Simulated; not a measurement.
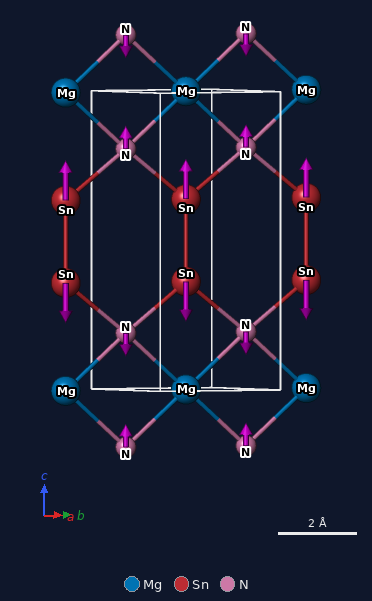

A relaxation of a crystal of MgSn2N2 (a generated structure, set up in Pmmm) (coarse preliminary run). The starting structure is drawn; purple arrows show the displacements (the part carried along by the change of the cell is left out), at their true length.

A ball-and-stick model of the cell of the calculation, seen from a free direction.

These are results of an electronic-structure code, DFT PBE, scalar-relativistic, plane waves, PAW, not measurements. Set-up: plane-wave cutoff 420 eV; k-point mesh 6 × 6 × 2; occupations gaussian; smearing width 0.1 eV; no spin polarisation; cell and atoms relaxed; force threshold 0.04 eV/Å; at most 70 steps.

> Which element moves most?

Tin: up to 1.04 Å, against 0.60 Å for nitrogen.

> Describe the change and its energy.

The energy falls by 1144 meV per atom in 13 accepted moves (16 points after the start). Largest force component: 15 eV/Å at the start, 0.0095 eV/Å at the end. The pressure goes from 11.39 to 0.08 GPa. The SCF was repeated 3 times at an unchanged geometry on a basis and grid sized afresh for the cell, which shifted the energy by 34.4 meV per atom at most. The largest moves relative to the cell, 1.04 Å, are those of Sn atoms. Largest moves by element: Sn 1.04 Å, N 0.60 Å. Mg stays in place. The volume changes by +60.1 %, with a 3.522 → 4.505 Å (+27.9 %), b 3.565 → 3.089 Å (−13.3 %), c 7.654 → 11.054 Å (+44.4 %). Among the contacts that change: Sn–Sn 2.116 → 5.129 Å, Mg–Sn 2.769 → 2.963 Å, Mg–N 2.306 → 2.161 Å, N–Sn 2.210 → 2.119 Å. Near contacts open: Sn–Sn (2.12 → 5.13 Å). Among the angles between lasting bonds that change: Sn–N–Sn 107.5° → 93.6°, N–Sn–N 107.5° → 93.6°, Mg–N–Sn 75.6° → 87.6°. The space group stays Pmmm (No. 47).

Run time: the PBE cell relaxation behind this (5 atoms in its input) took 2.1 min (wall time) on one thread of Intel Xeon at 2.7 GHz, with a peak memory of 0.48 GiB. The command was `dft run input.yaml --threads 1 --pin off --max-ram 2560MiB --backend cpu --events-out ev --progress --plain --runs-dir out`. The host was shared, so the time is rough. The program was a development build.
